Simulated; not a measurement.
**Single-point calculation, with input and output: Sr$_{27}$Ti$_{27}$O$_{80}$ (charge +2) (part 2 of 2)**

The same run, continued: Sr$_{27}$Ti$_{27}$O$_{80}$ (defect cell, 134 atoms in the cell, total charge +2); DFT, HSE06, PAW, plane waves; cutoff 420 eV, 1×1×1 k-mesh, Fermi–Dirac smearing of 0.01 eV.

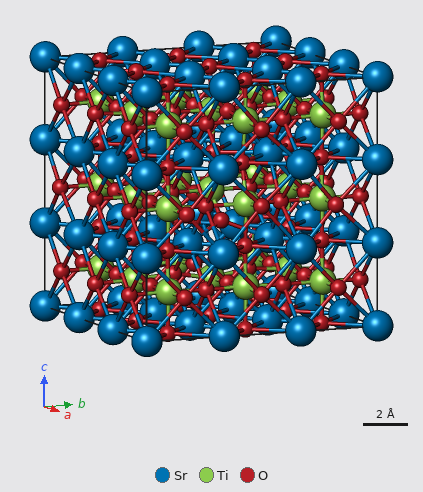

Figure 1. The structure (ball-and-stick view of the cell of the calculation, seen slightly off an axis).

## Output, continued
```
--- Per-component energies (eV) ---
  E_band       = -7772.335193
  E_kinetic    = 28191.892777
  E_local      = -63949.916029  (includes V_loc(G=0)·N_el)
  E_nonlocal   = 9159.413587
  E_hartree    = 22377.801008
  E_xc         = -10687.853296
  E_vxc        = -12234.312831  (∫ρ·V_xc dr)
  E_exx        = -3267.613948  (= α·E_x^exact, valence–valence)
  E_paw        = -113015.880448  (= ΣΔE_a)
  E_vpaw       = -7159.986022  (= ΣTr[D̂ρ^β])
  E_aug_tail   = 0.199224  (compensation charges beyond the density's cutoff)
  E_ewald      = -77663.052682
  E_core_change = -16.819526  (= ΣΔE_core)
  E_smearing   = -0.000000  (= −TS)
  E_closure    = 0.000028  (closes the sum)
  E_deformation_potential = 41.523367  (in the stress; not in F)
  Σ components = -208871.829306   (vs F -208871.829306, Δ=0.00e0)
--- Forces (eV/Å), atoms counted from 1 ---
  atom   1  Sr    -0.00475124    -0.00448436    -0.00644087
  atom   2  Sr    -0.00261909    -0.00502894    -0.00374222
  atom   3  Sr    -0.00740521    -0.00267570    -0.00664218
  atom   4  Sr    -0.00601195    -0.00382916    -0.00675849
  atom   5  Sr    -0.00483994     0.00049868    -0.00038996
  atom   6  Sr    -0.00234631    -0.00124218    -0.00965767
  atom   7  Sr    -0.00230771    -0.00756420    -0.00939416
  atom   8  Sr    -0.00474881    -0.00920298    -0.00097428
  atom   9  Sr     0.00069438    -0.00947172    -0.00842112
  atom  10  Sr    -0.00436001    -0.00490062    -0.00675319
  atom  11  Sr    -0.00579700    -0.00438460    -0.00498927
  atom  12  Sr    -0.00623635    -0.00417991    -0.00740975
  atom  13  Sr    -0.00249766     0.00064949    -0.00854903
  atom  14  Sr     0.00195943    -0.00480644     0.00836761
  atom  15  Sr     0.00234273     0.00358064    -0.01317785
  atom  16  Sr    -0.00267873    -0.00956224    -0.00883094
  atom  17  Sr     0.00103964    -0.00033587     0.00687288
  atom  18  Sr     0.00315491    -0.01177983    -0.01223925
  atom  19  Sr    -0.00319160    -0.00500692    -0.00814543
  atom  20  Sr    -0.00648171    -0.00432700    -0.00408336
  atom  21  Sr    -0.00545945    -0.00377820    -0.00451360
  atom  22  Sr    -0.00758887     0.00087332    -0.00247428
  atom  23  Sr    -0.00574417     0.00060633     0.00248889
  atom  24  Sr    -0.01950188    -0.01040366    -0.00958176
  atom  25  Sr    -0.00714750    -0.00885682    -0.00274938
  atom  26  Sr     0.00135886    -0.00296335    -0.00284639
  atom  27  Sr    -0.01948545     0.00509048    -0.00524079
  atom  28  Ti     0.00092165    -0.01980543    -0.00615404
  atom  29  Ti     0.03087209     0.00652837     0.00550496
  atom  30  Ti     0.00006545    -0.02024215     0.01579702
  atom  31  Ti    -0.07826239     0.01647242     0.05325259
  atom  32  Ti    -0.03317905     0.02145778     0.03203727
  atom  33  Ti     0.05431993     0.01643460    -0.00245257
  atom  34  Ti    -0.00038756     0.02816234    -0.00433823
  atom  35  Ti     0.03434173     0.00840880     0.00502050
  atom  36  Ti     0.00113690     0.02825019     0.01667419
  atom  37  Ti     0.01750652    -0.04959881    -0.02182275
  atom  38  Ti     0.00322506    -0.03428777    -0.00470287
  atom  39  Ti     0.01895459     0.01069054    -0.02950269
  atom  40  Ti     0.02195224     0.01479673    -0.22932528
  atom  41  Ti     0.13944473    -0.00129483    -0.14281480
  atom  42  Ti     0.03381616     0.02648568     0.02326906
  atom  43  Ti     0.01887743     0.05664834    -0.02712029
  atom  44  Ti     0.00627635     0.06504347    -0.00477177
  atom  45  Ti     0.01942347     0.00728737    -0.02693679
  atom  46  Ti     0.02910702    -0.01102578    -0.01364437
  atom  47  Ti     0.03601220    -0.05099541     0.01786545
  atom  48  Ti     0.02404799    -0.01626484     0.01474638
  atom  49  Ti     0.05647694     0.00930677    -0.00983732
  atom  50  Ti     0.22049702     0.01216496     0.01825987
  atom  51  Ti    -0.00845165     0.01320541     0.10373308
  atom  52  Ti     0.02445504     0.02489469    -0.00854733
  atom  53  Ti     0.03300043     0.04919531     0.01230280
  atom  54  Ti     0.01923310     0.02656411     0.01726399
  atom  55  O      0.02702138     0.02308427    -0.04790032
  atom  56  O      0.01856538     0.02350307    -0.04709396
  atom  57  O      0.02924589     0.01462542    -0.05187866
  atom  58  O     -0.00150953     0.02081092    -0.08768123
  atom  59  O      0.08561189     0.02181404    -0.07362215
  atom  60  O     -0.00514706     0.02770641    -0.13620382
  atom  61  O      0.02626576     0.02594559    -0.04711478
  atom  62  O      0.01791775     0.02708815    -0.04650003
  atom  63  O      0.02334721     0.03164347    -0.04887122
  atom  64  O      0.02221789    -0.01370163     0.02633071
  atom  65  O      0.03129407     0.02670313    -0.02029117
  atom  66  O      0.02833580     0.03306922     0.02196667
  atom  67  O      0.06138485     0.00378128     0.24101904
  atom  68  O     -0.08950605     0.01728326    -0.05520118
  atom  69  O      0.01853987     0.05151069     0.02754906
  atom  70  O      0.02646719    -0.00326466    -0.01576418
  atom  71  O      0.02885470    -0.00072184     0.01836324
  atom  72  O      0.03178030     0.01998516    -0.04385417
  atom  73  O      0.02523213     0.03180242    -0.03329367
  atom  74  O      0.02264656     0.02522316    -0.06712348
  atom  75  O      0.00201274     0.02313974    -0.08780268
  atom  76  O      0.01736977     0.02214664    -0.03884092
  atom  77  O      0.09173513     0.01796247    -0.13472344
  atom  78  O      0.02673110     0.02591892    -0.04559308
  atom  79  O      0.02268843     0.01177612    -0.03550789
  atom  80  O      0.02127838     0.01860167    -0.06525018
  atom  81  O     -0.05936415     0.02088618     0.01779192
  atom  82  O     -0.10688822    -0.01408980     0.02741390
  atom  83  O     -0.05758719     0.02736225     0.02085808
  atom  84  O     -0.05934395     0.02125607     0.04985930
  atom  85  O     -0.24408352     0.01204185    -0.03382719
  atom  86  O     -0.06618198     0.01897799     0.05344172
  atom  87  O     -0.05017274     0.02718007     0.01820036
  atom  88  O     -0.09652417     0.05699025     0.02733194
  atom  89  O     -0.05118483     0.02194532     0.02040325
  atom  90  O     -0.03716581     0.02118205     0.02726962
  atom  91  O     -0.10269611     0.03835539     0.01732101
  atom  92  O     -0.05191649     0.01717353     0.02417598
  atom  93  O      0.01944794     0.01877176    -0.05556601
  atom  94  O      0.06659504     0.01643378     0.12748846
  atom  95  O     -0.01779274     0.02322087     0.03257734
  atom  96  O     -0.03197544     0.02111814     0.02777280
  atom  97  O     -0.09722456     0.00462926     0.01989392
  atom  98  O     -0.04636662     0.03056691     0.01990515
  atom  99  O     -0.07723704     0.02436188     0.02032483
  atom 100  O     -0.06714411     0.03475253     0.01644196
  atom 101  O     -0.07197424     0.02261907     0.02441407
  atom 102  O     -0.10368854     0.01945663     0.00454935
  atom 103  O     -0.35931587     0.01536856     0.35239395
  atom 104  O     -0.08139551     0.02307304    -0.04919684
  atom 105  O     -0.06948323     0.01476302     0.02129035
  atom 106  O     -0.07116991     0.00476727     0.01480580
  atom 107  O     -0.06463819     0.02606807     0.02453132
  atom 108  O      0.01892653    -0.05029407     0.02879264
  atom 109  O      0.07284621    -0.05538120     0.02171989
  atom 110  O      0.01872362    -0.04991023     0.03022408
  atom 111  O      0.02664846    -0.02318631     0.02914963
  atom 112  O      0.02832826    -0.02849310     0.02862089
  atom 113  O      0.03029817    -0.01629924     0.02322882
  atom 114  O      0.02365007    -0.07538196     0.03311601
  atom 115  O      0.02379618    -0.08703249     0.02387544
  atom 116  O      0.02750642    -0.07855667     0.02611963
  atom 117  O      0.02071412    -0.03539098     0.01661633
  atom 118  O      0.04630610    -0.04222291     0.00109058
  atom 119  O      0.02566600    -0.05370861    -0.03049814
  atom 120  O      0.01628071     0.06878178    -0.05411144
  atom 121  O      0.04766873    -0.05421665    -0.00941805
  atom 122  O      0.02914305    -0.02853787     0.00392401
  atom 123  O      0.01884481    -0.12489320    -0.05343110
  atom 124  O      0.03921394    -0.01766938    -0.01252291
  atom 125  O      0.02630394    -0.08247204     0.00197663
  atom 126  O      0.01970556    -0.04526850     0.03186542
  atom 127  O      0.01832441    -0.04422427     0.01982830
  atom 128  O      0.02629596    -0.04802436     0.02938468
  atom 129  O      0.02496234    -0.03317313     0.02593512
  atom 130  O      0.07132517     0.06036334     0.03154586
  atom 131  O      0.02327211    -0.01906623     0.02482780
  atom 132  O      0.02439045    -0.06538386     0.02561147
  atom 133  O      0.06829478    -0.12322468     0.03687158
  atom 134  O      0.02565035    -0.07455827     0.02143387
  max |Σ_I F_I| component: 2.41e-4 eV/Å
--- Charged-cell corrections in eV (Makov–Payne, q = +2.000 e, ε = 300.000) ---
  F (periodic)     = -208871.829306  (uncorrected; the corrections below are reported, never added to it)
  E_corr1          = +0.023331  (monopole, q²α_M/2εL)
  F Makov-Payne    = -208871.805975  (F + E_corr1; no measured alignment; for a localised charge, not one spread in a band: unchecked)
--- Band table (eV) ---
  k-point 0: bands = ["-51.7228", "-51.7132", "-51.6679", "-51.6475", "-51.6459", "-51.6406", "-51.6382", "-51.6244", "-51.6161", "-51.6104", ... 460 levels left out ..., "7.5972", "7.6016", "7.6347", "7.6451", "7.6648", "7.7174", "7.7224", "7.7365", "7.7452", "7.7528", "7.7604", "7.7822", "7.7941", "7.8059", "7.8404", "7.8495", "7.8843", "7.9000", "7.9143", "7.9299", "7.9786", "7.9849", "8.0039", "8.0285", "8.0428", "8.0567", "8.0634", "8.0740", "8.0944",
      "8.1007", "8.1168", "8.1434", "8.1583", "8.1633", "8.1715", "8.1855", "8.1894", "8.2114", "8.2217", "8.2377", "8.2559", "8.2708", "8.2808", "8.2877", "8.2938", "8.3032", "8.3223", "8.3283", "8.3457", "8.3491", "8.3571", "8.3681", "8.3867", "8.4050", "8.4153", "8.4342", "8.4659", "8.6306", "8.7490", "8.7738", "8.8073", "8.8172", "8.8275", "8.8486", "8.8611", "8.9093", "12.7923", "12.8238", "12.8385",
      "12.8629", "12.9025", "12.9063", "12.9507", "13.0063", "13.0385", "13.4596", "13.5164", "13.5670", "13.5900", "13.6010", "13.6209", "13.6552", "13.6596", "13.6720", "13.6979", "13.7022", "13.7094", "13.7365", "13.7439", "13.7532", "13.8222", "13.8616", "13.8832", "14.0312", "14.0729", "14.0820", "14.0976", "14.1568", "14.1723", "14.1863", "14.2087", "14.2254", "14.2725", "14.3416", "14.3657", "14.4148", "14.4361", "14.4595", "14.4611",
      "14.4718", "14.4748", "14.4841", "14.4882", "14.4978", "14.5055", "14.5120", "14.5230", "14.5327", "14.5375", "14.5493", "14.5760", "14.6333", "14.6493", "14.6693", "14.6801", "14.6958", "14.6995", "14.7135", "14.7245", "14.7399", "14.7484", "14.7641", "14.7861", "14.7932", "14.8092", "14.8163", "14.8353", "14.8522", "14.8707", "15.0457", "15.0534", "15.0804", "15.1113", "15.1269", "15.1452", "15.1875", "15.2098", "15.2366", "15.3389",
      "15.3439", "15.3493", "15.3597", "15.3784", "15.4275", "15.5254", "15.5642", "15.7305", "15.8313", "15.9502", "15.9584", "15.9743", "16.0293", "16.0360", "16.0744", "16.1017", "16.1683", "16.2018", "16.2613", "16.4369", "16.4628", "16.5401", "16.6031", "16.6600", "16.8056", "16.9451", "17.1055", "17.1975", "17.2450", "17.2622", "17.2774", "17.2846", "17.3009", "17.3197", "17.3204", "17.3650", "17.3872", "17.4004", "17.4186", "17.4282",
      "17.4714", "17.5275", "17.5926", "17.6279", "17.6661", "17.7753", "17.7816", "17.8733", "17.9125", "17.9872", "18.0349"]
--- Löwdin populations: 134 sites ---
  site symbol       q [e]
     0     Sr      8.2548
     1     Sr      8.2558
     2     Sr      8.2556
     3     Sr      8.2563
     4     Sr      8.2559
     5     Sr      8.2568
     6     Sr      8.2563
     7     Sr      8.2559
     8     Sr      8.2568
     9     Sr      8.2556
    10     Sr      8.2557
    11     Sr      8.2560
    12     Sr      8.2565
    13     Sr      8.2605
    14     Sr      8.2571
    15     Sr      8.2566
    16     Sr      8.2608
    17     Sr      8.2573
    18     Sr      8.2558
    19     Sr      8.2554
    20     Sr      8.2558
    21     Sr      8.2561
    22     Sr      8.2625
    23     Sr      8.2603
    24     Sr      8.2561
    25     Sr      8.2626
    26     Sr      8.2605
    27     Ti     10.6121
    28     Ti     10.6111
    29     Ti     10.6142
    30     Ti     10.5999
    31     Ti     10.6011
    32     Ti     10.6039
    33     Ti     10.6121
    34     Ti     10.6110
    35     Ti     10.6146
    36     Ti     10.6024
    37     Ti     10.6086
    38     Ti     10.6075
    39     Ti     10.6336
    40     Ti     10.6504
    41     Ti     10.6003
    42     Ti     10.6037
    43     Ti     10.6079
    44     Ti     10.6074
    45     Ti     10.6125
    46     Ti     10.6049
    47     Ti     10.6128
    48     Ti     10.6008
    49     Ti     10.6333
    50     Ti     10.6016
    51     Ti     10.6116
    52     Ti     10.6064
    53     Ti     10.6124
    54      O      6.9252
    55      O      6.9401
    56      O      6.9409
    57      O      6.9451
    58      O      6.9108
    59      O      6.9127
    60      O      6.9260
    61      O      6.9399
    62      O      6.9418
    63      O      6.9302
    64      O      6.9359
    65      O      6.9411
    66      O      6.8399
    67      O      6.8889
    68      O      6.9322
    69      O      6.9365
    70      O      6.9397
    71      O      6.9264
    72      O      6.9422
    73      O      6.9333
    74      O      6.9189
    75      O      6.9176
    76      O      6.9543
    77      O      6.9281
    78      O      6.9395
    79      O      6.9342
    80      O      6.9243
    81      O      6.9229
    82      O      6.9241
    83      O      6.9258
    84      O      6.8394
    85      O      6.9520
    86      O      6.9269
    87      O      6.9261
    88      O      6.9255
    89      O      6.9363
    90      O      6.9297
    91      O      6.9407
    92      O      6.9473
    93      O      6.8869
    94      O      6.9195
    95      O      6.9374
    96      O      6.9304
    97      O      6.9427
    98      O      6.9376
    99      O      6.9265
   100      O      6.9372
   101      O      6.9250
   102      O      6.9276
   103      O      6.9131
   104      O      6.9367
   105      O      6.9274
   106      O      6.9366
   107      O      6.9193
   108      O      6.9267
   109      O      6.9165
   110      O      6.9402
   111      O      6.9349
   112      O      6.9450
   113      O      6.9374
   114      O      6.9271
   115      O      6.9418
   116      O      6.9229
   117      O      6.9225
   118      O      6.9276
   119      O      6.9450
   120      O      6.9350
   121      O      6.9326
   122      O      6.9439
   123      O      6.9395
   124      O      6.9254
   125      O      6.9223
   126      O      6.9261
   127      O      6.9237
   128      O      6.9393
   129      O      6.9438
   130      O      6.9388
   131      O      6.9372
   132      O      6.9444
   133      O      6.9363
  spilling = 0.007682 (of n_electrons = 1072.000000)
```

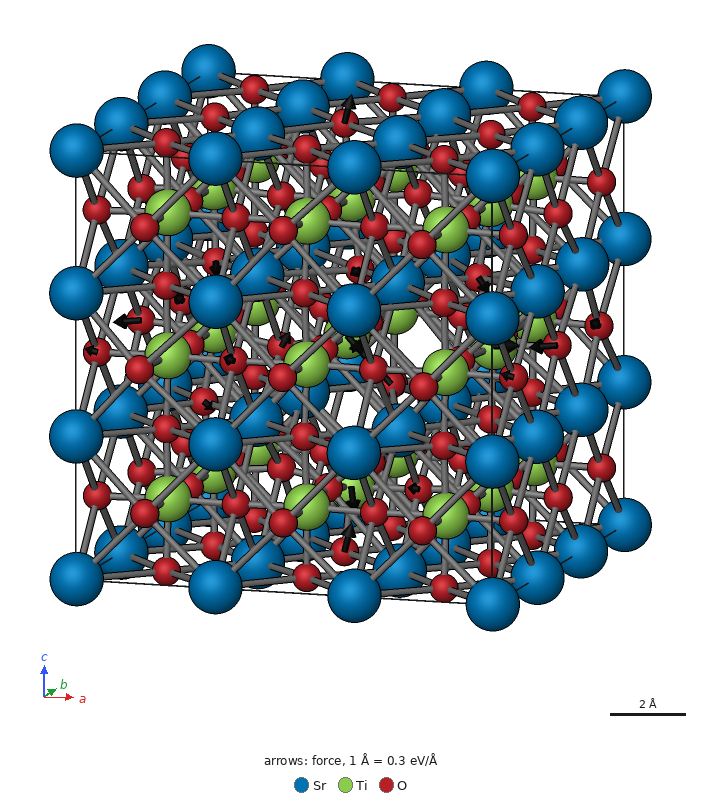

Figure 2. Forces on the atoms as black arrows (ball-and-stick view of the cell of the calculation, seen slightly off an axis); the smallest are left out. The largest act on O103 (0.50 eV/Å); O67, O85 (0.25 eV/Å); Ti40 (0.23 eV/Å); Ti50 (0.22 eV/Å), among others. Atoms are counted from 1 in the order of the input and aren't labelled in the picture. 

## Key numbers

```csv
quantity,value
outcome,converged
electrons treated,1072
free energy,−208871.8293 eV
Fermi energy,10.851 eV
largest force (length of the vector),0.504 eV/Å
hardware,"1 × NVIDIA GB300 Max-Q, 32 threads of Arm Neoverse-V2, 180 GiB of memory available, shared host"
wall time,86 s (CPU time 7.3 min)
peak memory,7 GiB
```

## Notes

The k-point mesh may be coarse for a cell of this size, so the results may not be converged.
